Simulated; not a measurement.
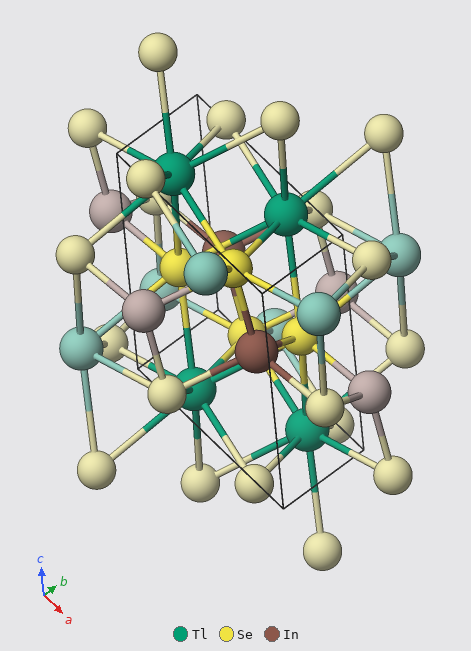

A ball-and-stick picture of a crystal structure, seen slightly off an axis. The wireframe shows the simulation cell. Bonded neighbours in the next cells are drawn too, in fainter colours.

```
CELL_PARAMETERS angstrom
-4.04524 4.04524 3.42853
4.04524 -4.04524 3.42853
4.04524 4.04524 -3.42853
ATOMIC_POSITIONS crystal
Tl 0.25000 0.25000 0.00000
Tl 0.75000 0.75000 0.00000
Se 0.68000 0.18000 0.86000
Se 0.18000 0.32000 0.50000
Se 0.32000 0.82000 0.14000
Se 0.82000 0.68000 0.50000
In 0.75000 0.25000 0.50000
In 0.25000 0.75000 0.50000
```

Results below were computed with DFT, PAW plane waves, r2SCAN; the settings were a kinetic-energy cutoff of 500 eV, Brillouin-zone sampling on a 5×5×5 mesh, Fermi-Dirac smearing of 0.1 eV, no spin polarisation.

> List the Bader charges.

Tl +0.57 e; In +1.10 e; Se -0.84 e.

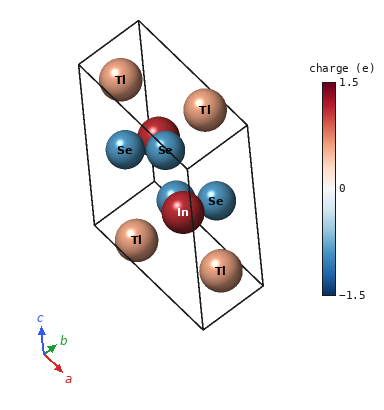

The atoms coloured by those charges.

This is a generated cell, made by putting these elements into a known structure type (the compound may or may not exist in this form), not relaxed. It went into a calculation with the program.

Run time: the run behind this (8 atoms in its input) took 2.2 min of wall time on one thread (processor not recorded). The program was a development build.
